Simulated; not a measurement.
## Nudged elastic band of GeSi16 (part 2 of 2)

Continued. System: GeSi16 (defect cell, 17 atoms in the cell). Method: DFT PBEsol, scalar-relativistic, plane waves, PAW, PAW set soft_1, no spin polarisation; cutoff 420 eV, 2×2×2 k-mesh, Gaussian smearing of 0.05 eV. It belongs to a series of runs on one base structure; here: band between the two ends.

Geometry of the input (Å; fractional positions):
```
0.0000  5.4300  5.4300
5.4300  0.0000  5.4300
5.4300  5.4300  0.0000
Si -0.0121  0.0042  0.0037
Si 0.1200  0.1297  0.1292
Si 0.0004  -0.0021  0.5006
Si 0.1202  0.1297  0.6204
Si 0.0002  0.5011  -0.0024
Si 0.1200  0.6211  0.1292
Si 0.0004  0.5011  0.5006
Si 0.1248  0.6252  0.6249
Si 0.5031  0.0043  0.0033
Si 0.6242  0.1256  0.1245
Si 0.5035  0.0042  0.4882
Si 0.6291  0.1297  0.6202
Si 0.5031  0.4893  0.0033
Si 0.6288  0.6211  0.1290
Si 0.4975  0.5011  0.5004
Si 0.6291  0.6210  0.6202
Ge 0.3742  0.8756  0.8745
```

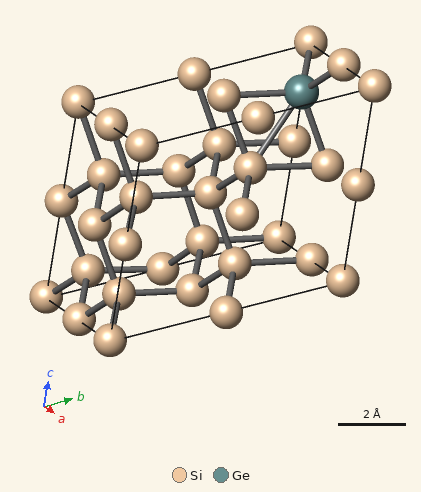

**Figure 1.** The starting structure (ball-and-stick view of the cell of the calculation, seen slightly off an axis). An atom can appear more than once, as a periodic image.

**Output, continued**
```
--- Forces (eV/Å), atoms counted from 1 ---
  atom   1  Si     0.00946978    -0.00713739    -0.00862491
  atom   2  Si     0.01191909     0.02122268     0.02405828
  atom   3  Si    -0.00591253     0.00453209    -0.01177454
  atom   4  Si    -0.02190618    -0.01165358     0.02280583
[...]
  atom   5  Si    -0.00561835    -0.01357072     0.00292552
  atom   6  Si    -0.02744560     0.02489917    -0.01021550
  atom   7  Si     0.01148428     0.00801376     0.00497418
  atom   8  Si     0.00557325    -0.00377339    -0.00971967
  atom   9  Si    -0.02712793    -0.00415285    -0.00881937
  atom  10  Si     0.00225192    -0.00437786     0.00185486
  atom  11  Si     0.00940685     0.03167447    -0.00584295
  atom  12  Si     0.02038470    -0.02513791    -0.00340645
  atom  13  Si     0.01149488     0.00043269     0.03143307
  atom  14  Si     0.01521660    -0.01165237    -0.02101765
  atom  15  Si    -0.01777025     0.01445415     0.01442958
  atom  16  Si     0.00297097    -0.02261683    -0.01934920
  atom  17  Ge     0.00560145    -0.00115533    -0.00368808
  max |Σ_I F_I| component: 2.30e-5 eV/Å
--- Band table (eV; the first three rows and the last of 8) ---
  k-point 0: bands = ["-17.4506", "-17.4506", "-17.3289", "-17.3288", "-17.3230", "-5.8015", "-3.4205", "-3.0027", "-2.9997", "-2.8500", "-2.2245", "-1.2743", "-1.1323", "-1.1302", "-0.9990", "-0.9971", "-0.8211", "-0.2132", "-0.0782", "-0.0763", "3.0760", "3.3473", "3.3475", "4.0767", "4.0770", "4.2204", "4.6347", "5.0887", "5.0902", "5.3576", "5.5890", "5.5900", "5.7056", "5.7076", "5.9654", "6.2201", "6.7866", "6.8031", "6.8059", "7.2244", "7.2272", "7.5570", "7.5583", "8.0793", "8.1046", "8.2535", "8.2546", "8.4858", "8.4887", "9.1013", "9.3901", "9.6924", "9.8056", "9.8061", "9.8946", "9.8949"]
  k-point 1: bands = ["-17.4506", "-17.4506", "-17.3289", "-17.3288", "-17.3230", "-5.3901", "-4.4455", "-3.1049", "-2.8006", "-2.6166", "-2.4664", "-2.4348", "-2.3136", "-0.3796", "-0.1149", "0.2527", "0.4527", "0.5304", "0.5911", "1.4726", "2.5551", "2.6162", "2.8183", "2.9913", "3.2494", "3.3485", "3.3639", "4.2853", "4.3151", "4.4724", "4.5962", "4.6792", "4.8650", "5.6759", "5.9242", "5.9396", "6.0161", "6.5167", "6.9773", "7.5432", "8.0302", "8.1702", "8.3649", "8.6014", "8.6541", "9.7596", "9.7630", "10.0086", "10.1413", "10.2830", "10.6168", "10.8114", "10.8876", "10.9086", "11.3256", "11.4596"]
  k-point 2: bands = ["-17.4506", "-17.4506", "-17.3289", "-17.3288", "-17.3230", "-5.3900", "-4.4459", "-3.1051", "-2.7995", "-2.6169", "-2.4657", "-2.4355", "-2.3131", "-0.3792", "-0.1159", "0.2521", "0.4513", "0.5304", "0.5909", "1.4726", "2.5557", "2.6167", "2.8189", "2.9927", "3.2490", "3.3497", "3.3647", "4.2862", "4.3148", "4.4718", "4.5956", "4.6785", "4.8646", "5.6775", "5.9245", "5.9391", "6.0153", "6.5164", "6.9772", "7.5418", "8.0299", "8.1689", "8.3646", "8.6015", "8.6538", "9.7601", "9.7619", "10.0081", "10.1429", "10.2836", "10.6164", "10.8110", "10.8856", "10.9089", "11.3267", "11.4596"]
  k-point 7: bands = ["-17.4506", "-17.4506", "-17.3289", "-17.3288", "-17.3230", "-5.3896", "-4.4473", "-3.1052", "-2.7975", "-2.6177", "-2.4649", "-2.4351", "-2.3137", "-0.3790", "-0.1165", "0.2521", "0.4498", "0.5309", "0.5907", "1.4713", "2.5551", "2.6169", "2.8189", "2.9947", "3.2489", "3.3501", "3.3655", "4.2876", "4.3152", "4.4713", "4.5949", "4.6770", "4.8647", "5.6786", "5.9247", "5.9402", "6.0137", "6.5167", "6.9783", "7.5402", "8.0302", "8.1678", "8.3643", "8.6020", "8.6537", "9.7602", "9.7632", "10.0078", "10.1423", "10.2827", "10.6163", "10.8117", "10.8839", "10.9085", "11.3278", "11.4586"]
this run last wrote the band of iteration 8 to [file]
--- NEB band (9 images, 8 band iterations, 394 SCF iterations) ---
  forward barrier  = 0.323634 eV
  backward barrier = 0.323539 eV
  lagrangian_above_aufbau_ev (what the smearing adds, to first order; not taken off the barriers): saddle image -0.005181 eV, end points -0.006902 and -0.006772 eV
  climbing image's point = of an order that was not read
  energies are F+E_penalty+E_count in eV, relative to image 0
  image     s (Å)  Δ vs image 0  max|band force component| (eV/Å)
      0    0.0000      0.000000                                 —
      1    0.4176      0.055735                          9.608e-3
      2    0.8352      0.221960                          1.309e-2
      3    1.2530      0.301802                          3.418e-2
      4    1.6711      0.320741                          2.102e-2
  *   5    2.0891      0.323634                          3.027e-2
      6    2.5772      0.283004                          8.352e-3
      7    3.0654      0.075184                          5.770e-3
      8    3.5534      0.000094                                 —
  climbing-image geometry (image 5):
  cell:  # Å, volume = 320.2060 Å³
    - [0.0, 5.43, 5.43]
    - [5.43, 0.0, 5.43]
    - [5.43, 5.43, 0.0]
  atoms:
    - { symbol: Si, position: [0.06221292997334159, -0.020131198769002757, -0.02126323494667368] }
    - { symbol: Si, position: [0.14173337377102874, 0.12482556620058759, 0.12396474911404218] }
    - { symbol: Si, position: [-0.008769223030600782, 0.01965938565123183, 0.49442851379143304] }
    - { symbol: Si, position: [0.14183259489561018, 0.12489251590801664, 0.6090391493470508] }
    - { symbol: Si, position: [-0.008764022055846893, 0.4953254862019565, 0.018759208364190955] }
    - { symbol: Si, position: [0.14158555553894106, 0.610221993313536, 0.12396526891191889] }
    - { symbol: Si, position: [-0.008774793040286916, 0.49536904423543826, 0.49440225040951424] }
    - { symbol: Si, position: [0.04492951624631991, 0.6522392088801047, 0.6512862981378735] }
    - { symbol: Si, position: [0.5132677286827729, 0.008270556464231638, 0.007418316422481197] }
    - { symbol: Si, position: [0.6857226011443263, 0.10511007088958596, 0.10441651209695318] }
    - { symbol: Si, position: [0.513354021359959, 0.008064407434641041, 0.4707205460695439] }
    - { symbol: Si, position: [0.6182362109225761, 0.16403076815705014, 0.6088116697254482] }
    - { symbol: Si, position: [0.5131158239885881, 0.4714398664870111, 0.007425641269411143] }
    - { symbol: Si, position: [0.6182274884532495, 0.60946214426287, 0.16348483607660946] }
    - { symbol: Si, position: [0.42608149221097236, 0.5249586374568097, 0.524377890120892] }
    - { symbol: Si, position: [0.618259924866266, 0.6092496290938886, 0.6087207625689528] }
    - { symbol: Ge, position: [0.5970385323227828, 0.8012416931320431, 0.8006898537703594] }
```

**The last band as extended XYZ (Å, eV, eV/Å)**
```
17
Lattice="0.0000 5.4300 5.4300 5.4300 0.0000 5.4300 5.4300 5.4300 0.0000" Properties=species:S:1:pos:R:3:forces:R:3 image=0 energy=-14193.31426
Si    0.0429   -0.0453   -0.0428   -0.0006  -0.0003   0.0006
Si    1.4062    1.3534    1.3560   -0.0003  -0.0001   0.0011
Si    2.7067    2.7205   -0.0093   -0.0004   0.0007  -0.0005
Si    4.0732    4.0213    1.3569   -0.0002  -0.0007   0.0002
Si    2.7079   -0.0117    2.7222   -0.0012  -0.0025   0.0012
Si    4.0741    1.3533    4.0239   -0.0011  -0.0001   0.0003
Si    5.4393    2.7204    2.7233    0.0005   0.0007   0.0004
Si    6.7878    4.0707    4.0723    0.0002  -0.0010  -0.0001
Si    0.0414    2.7499    2.7553   -0.0015   0.0017  -0.0012
Si    1.3584    4.0658    4.0718   -0.0002   0.0020   0.0002
Si    2.6737    5.3850    2.7564    0.0005  -0.0002  -0.0006
Si    4.0720    6.7836    4.1200    0.0011  -0.0004  -0.0006
Si    2.6748    2.7498    5.3887    0.0012   0.0017   0.0015
Si    4.0729    4.1146    6.7872    0.0002  -0.0014  -0.0001
Si    5.4378    5.4186    5.4223    0.0016  -0.0027  -0.0016
Si    6.7401    6.7836    6.7880    0.0006  -0.0004  -0.0011
Ge    9.5034    6.7807    6.7867   -0.0004   0.0030   0.0003
17
Lattice="0.0000 5.4300 5.4300 5.4300 0.0000 5.4300 5.4300 5.4300 0.0000" Properties=species:S:1:pos:R:3:forces:R:3 image=1 energy=-14193.25852
Si   -0.0615    0.0611    0.0592    0.0675  -0.0692  -0.0633
Si    1.3957    1.3835    1.3896   -0.0134  -0.0049  -0.0072
Si    2.7431    2.6838    0.0033   -0.0275   0.0284   0.0033
Si    4.0433    4.0339    1.3880    0.0052   0.0125  -0.0064
Si    2.7410   -0.0050    2.6889   -0.0228   0.0034   0.0244
Si    4.0407    1.3845    4.0322    0.0059  -0.0049   0.0137
Si    5.4292    2.6847    2.6879   -0.0040   0.0247   0.0254
Si    6.8650    3.9898    3.9969   -0.0481   0.0475   0.0488
Si    0.0689    2.7868    2.7975   -0.0384  -0.0088  -0.0202
Si    1.2554    4.1743    4.1741    0.0597  -0.0616  -0.0557
Si    2.6383    5.3620    2.7947    0.0134   0.0352  -0.0183
Si    4.1117    6.7449    4.1400   -0.0275   0.0280   0.0027
Si    2.6346    2.7874    5.3592    0.0207  -0.0149   0.0449
Si    4.1105    4.1319    6.7490   -0.0251   0.0009   0.0288
Si    5.5169    5.3393    5.3441   -0.0405   0.0375   0.0447
Si    6.7225    6.7455    6.7488   -0.0020   0.0261   0.0281
Ge    9.3869    6.9033    6.9047    0.0769  -0.0797  -0.0937
17
Lattice="0.0000 5.4300 5.4300 5.4300 0.0000 5.4300 5.4300 5.4300 0.0000" Properties=species:S:1:pos:R:3:forces:R:3 image=2 energy=-14193.09230
Si   -0.1774    0.1765    0.1769    0.1110  -0.1109  -0.1182
Si    1.4046    1.4072    1.4133   -0.0449  -0.0047   0.0002
Si    2.7752    2.6523   -0.0001   -0.0233   0.0233   0.0307
Si    4.0197    4.0253    1.4118    0.0052   0.0425   0.0014
Si    2.7729   -0.0087    2.6568   -0.0171   0.0346   0.0250
Si    4.0174    1.4079    4.0238    0.0011   0.0010   0.0483
Si    5.4333    2.6537    2.6560   -0.0342   0.0168   0.0251
Si    6.9217    3.9338    3.9413   -0.0606   0.0594   0.0546
Si    0.1159    2.8184    2.8319   -0.1426  -0.0111  -0.0321
Si    1.1576    4.2727    4.2712    0.0798  -0.0824  -0.0719
Si    2.6070    5.3145    2.8280    0.0183   0.1456  -0.0317
Si    4.1485    6.7070    4.1498   -0.0174   0.0200   0.0543
Si    2.6005    2.8211    5.3137    0.0285  -0.0254   0.1389
Si    4.1484    4.1440    6.7117   -0.0201   0.0441   0.0287
Si    5.5695    5.2873    5.2924   -0.0527   0.0533   0.0520
Si    6.7126    6.7072    6.7128   -0.0468   0.0241   0.0250
Ge    9.2443    7.0488    7.0464    0.2160  -0.2303  -0.2305
17
Lattice="0.0000 5.4300 5.4300 5.4300 0.0000 5.4300 5.4300 5.4300 0.0000" Properties=species:S:1:pos:R:3:forces:R:3 image=3 energy=-14193.01246
Si   -0.2766    0.2757    0.2766    0.0115  -0.0096  -0.0135
Si    1.4251    1.4218    1.4287   -0.0140   0.0093   0.0041
Si    2.7844    2.6431   -0.0183   -0.0042   0.0031  -0.0155
Si    4.0061    4.0042    1.4268   -0.0089   0.0106   0.0080
Si    2.7817   -0.0264    2.6490   -0.0018  -0.0091   0.0000
Si    4.0032    1.4228    4.0034    0.0001   0.0030   0.0172
Si    5.4520    2.6446    2.6480    0.0129   0.0016   0.0000
Si    6.9497    3.9061    3.9134   -0.0161   0.0132   0.0209
Si    0.2072    2.8436    2.8588   -0.0048  -0.0084  -0.0274
Si    1.0906    4.3392    4.3407   -0.0071   0.0012   0.0063
Si    2.5829    5.2223    2.8556    0.0157   0.0066  -0.0295
Si    4.1568    6.6972    4.1200    0.0069  -0.0009  -0.0030
Si    2.5764    2.8465    5.2212    0.0088  -0.0055  -0.0037
Si    4.1604    4.1206    6.7041    0.0087  -0.0131  -0.0017
Si    5.5984    5.2595    5.2628   -0.0272   0.0309   0.0236
Si    6.7393    6.6950    6.7065    0.0078  -0.0031  -0.0049
Ge    9.0636    7.2307    7.2195    0.0118  -0.0298   0.0191
17
Lattice="0.0000 5.4300 5.4300 5.4300 0.0000 5.4300 5.4300 5.4300 0.0000" Properties=species:S:1:pos:R:3:forces:R:3 image=4 energy=-14192.99352
Si   -0.3066    0.3044    0.3086    0.0117  -0.0108  -0.0103
Si    1.3976    1.4459    1.4495   -0.0135   0.0001   0.0015
Si    2.8048    2.6235    0.0141   -0.0051   0.0042  -0.0158
Si    3.9818    4.0309    1.4499    0.0008   0.0119   0.0010
Si    2.8044    0.0099    2.6270   -0.0027  -0.0170   0.0051
Si    3.9829    1.4451    4.0338   -0.0029   0.0023   0.0128
Si    5.4178    2.6238    2.6270    0.0184   0.0028   0.0051
Si    7.0397    3.8183    3.8225   -0.0007  -0.0002  -0.0026
Si    0.1504    2.8449    2.8505   -0.0049   0.0100   0.0029
Si    1.0782    4.3492    4.3543    0.0138  -0.0119  -0.0124
Si    2.5825    5.2781    2.8505   -0.0092   0.0038   0.0061
Si    4.1914    6.6664    4.1819    0.0049  -0.0051  -0.0022
Si    2.5824    2.8447    5.2810   -0.0050   0.0070   0.0100
Si    4.1910    4.1770    6.6707    0.0071  -0.0040  -0.0062
Si    5.6690    5.1892    5.1936    0.0035  -0.0048  -0.0012
Si    6.6810    6.6667    6.6711    0.0020  -0.0048  -0.0059
Ge    8.8825    7.4061    7.4102   -0.0182   0.0166   0.0121
17
Lattice="0.0000 5.4300 5.4300 5.4300 0.0000 5.4300 5.4300 5.4300 0.0000" Properties=species:S:1:pos:R:3:forces:R:3 image=5 energy=-14192.99062
Si   -0.2248    0.2224    0.2285    0.0095  -0.0071  -0.0086
Si    1.3509    1.4427    1.4474    0.0119   0.0212   0.0241
Si    2.7915    2.6371    0.0591   -0.0059   0.0045  -0.0118
Si    3.9852    4.0772    1.4483   -0.0219  -0.0117   0.0228
Si    2.7915    0.0543    2.6420   -0.0056  -0.0136   0.0029
Si    3.9866    1.4419    4.0823   -0.0274   0.0249  -0.0102
Si    5.3745    2.6370    2.6422    0.0115   0.0080   0.0050
Si    7.0781    3.7805    3.7856    0.0056  -0.0038  -0.0097
Si    0.0852    2.8273    2.8320   -0.0271  -0.0042  -0.0088
Si    1.1377    4.2905    4.2942    0.0023  -0.0044   0.0019
Si    2.5998    5.3435    2.8313    0.0094   0.0317  -0.0058
Si    4.1965    6.6629    4.2477    0.0204  -0.0251  -0.0034
Si    2.6002    2.8265    5.3461    0.0115   0.0004   0.0314
Si    4.1971    4.2447    6.6664    0.0152  -0.0117  -0.0210
Si    5.6979    5.1610    5.1641   -0.0178   0.0145   0.0144
Si    6.6136    6.6625    6.6654    0.0030  -0.0226  -0.0193
Ge    8.6985    7.5897    7.5927    0.0056  -0.0012  -0.0037
17
Lattice="0.0000 5.4300 5.4300 5.4300 0.0000 5.4300 5.4300 5.4300 0.0000" Properties=species:S:1:pos:R:3:forces:R:3 image=6 energy=-14193.03125
Si   -0.1761    0.1744    0.1801    0.0712  -0.0696  -0.0713
Si    1.3648    1.4289    1.4353    0.0278  -0.0236  -0.0297
Si    2.7788    2.6505    0.0428   -0.0002  -0.0006  -0.0389
Si    3.9990    4.0645    1.4358    0.0247  -0.0273  -0.0304
Si    2.7793    0.0353    2.6543   -0.0027  -0.0332   0.0024
Si    3.9996    1.4287    4.0683    0.0234  -0.0238  -0.0252
Si    5.3924    2.6506    2.6550    0.0333   0.0030   0.0020
Si    6.9881    3.8708    3.8762   -0.0864   0.0854   0.0902
Si    0.0944    2.8120    2.8145    0.0197  -0.0264  -0.0248
Si    1.1780    4.2502    4.2539    0.0649  -0.0650  -0.0576
Si    2.6166    5.3345    2.8151    0.0259  -0.0164  -0.0242
Si    4.1914    6.6700    4.1851    0.0034  -0.0067  -0.0795
Si    2.6182    2.8117    5.3371    0.0237  -0.0250  -0.0181
Si    4.1897    4.1791    6.6715    0.0039  -0.0907  -0.0038
Si    5.6447    5.2140    5.2187   -0.0542   0.0519   0.0481
Si    6.6777    6.6710    6.6705    0.0903  -0.0062  -0.0036
Ge    8.4532    7.8329    7.8405   -0.2687   0.2745   0.2644
17
Lattice="0.0000 5.4300 5.4300 5.4300 0.0000 5.4300 5.4300 5.4300 0.0000" Properties=species:S:1:pos:R:3:forces:R:3 image=7 energy=-14193.23907
Si   -0.0954    0.0947    0.0997    0.0561  -0.0534  -0.0578
Si    1.3621    1.3914    1.3958    0.0047  -0.0309  -0.0312
Si    2.7509    2.6791    0.0381   -0.0113   0.0086  -0.0105
Si    4.0377    4.0680    1.3961    0.0316  -0.0046  -0.0331
Si    2.7516    0.0336    2.6824   -0.0111  -0.0056   0.0121
Si    4.0385    1.3910    4.0721    0.0283  -0.0297  -0.0021
Si    5.3949    2.6787    2.6827    0.0064   0.0093   0.0128
Si    6.8630    3.9964    3.9994   -0.0688   0.0688   0.0727
Si    0.0718    2.7621    2.7663   -0.0093  -0.0399  -0.0353
Si    1.2524    4.1768    4.1807    0.0541  -0.0552  -0.0486
Si    2.6669    5.3581    2.7664    0.0380   0.0111  -0.0348
Si    4.1576    6.7029    4.1450   -0.0165   0.0154  -0.0307
Si    2.6673    2.7620    5.3624    0.0369  -0.0389   0.0097
Si    4.1573    4.1395    6.7081   -0.0152  -0.0309   0.0105
Si    5.5451    5.3130    5.3182   -0.0564   0.0544   0.0565
Si    6.7174    6.7026    6.7072    0.0334   0.0147   0.0108
Ge    8.2801    8.0069    8.0134   -0.1009   0.1066   0.0991
17
Lattice="0.0000 5.4300 5.4300 5.4300 0.0000 5.4300 5.4300 5.4300 0.0000" Properties=species:S:1:pos:R:3:forces:R:3 image=8 energy=-14193.31416
Si    0.0001   -0.0005    0.0029   -0.0004   0.0008  -0.0054
Si    1.3486    1.3479    1.3518    0.0075   0.0067   0.0087
Si    2.7152    2.7144    0.0516   -0.0004   0.0010  -0.0152
Si    4.0818    4.0811    1.3517   -0.0071  -0.0078   0.0090
Si    2.7147    0.0478    2.7185    0.0008  -0.0040  -0.0052
Si    4.0811    1.3486    4.0843   -0.0061   0.0060  -0.0022
Si    5.3818    2.7149    2.7185    0.0049  -0.0003  -0.0052
Si    6.7449    4.1148    4.1156    0.0014  -0.0029   0.0158
Si    0.0486    2.7140    2.7186   -0.0049   0.0020  -0.0055
Si    1.3491    4.0805    4.0844    0.0068  -0.0068  -0.0022
Si    2.7156    5.3810    2.7186   -0.0015   0.0059  -0.0056
Si    4.1159    6.7439    4.1162    0.0017  -0.0034   0.0182
Si    2.7151    2.7145    5.3864   -0.0002   0.0007   0.0016
Si    4.1123    4.1119    6.7513   -0.0023  -0.0045   0.0115
Si    5.4304    5.4288    5.4376   -0.0007   0.0021  -0.0135
Si    6.7476    6.7472    6.7509    0.0035   0.0012   0.0121
Ge    8.1457    8.1435    8.1544   -0.0030   0.0035  -0.0171
```

**Results in brief**

```tsv
quantity	value
outcome	converged
highest image above the start	0.324 eV
highest image above the end	0.324 eV
electrons treated	78
wall time	6.3 min
peak memory	0.94 GiB
```

**Notes**

The program warns: the PAW datasets were made with another functional. The k-point mesh may be coarse for a cell of this size, so the results may not be converged. Whether the highest image is a saddle point, and of what order, was not checked.

Hardware used: one thread of Arm Neoverse V2. The host was shared with other jobs. The program was a development build.
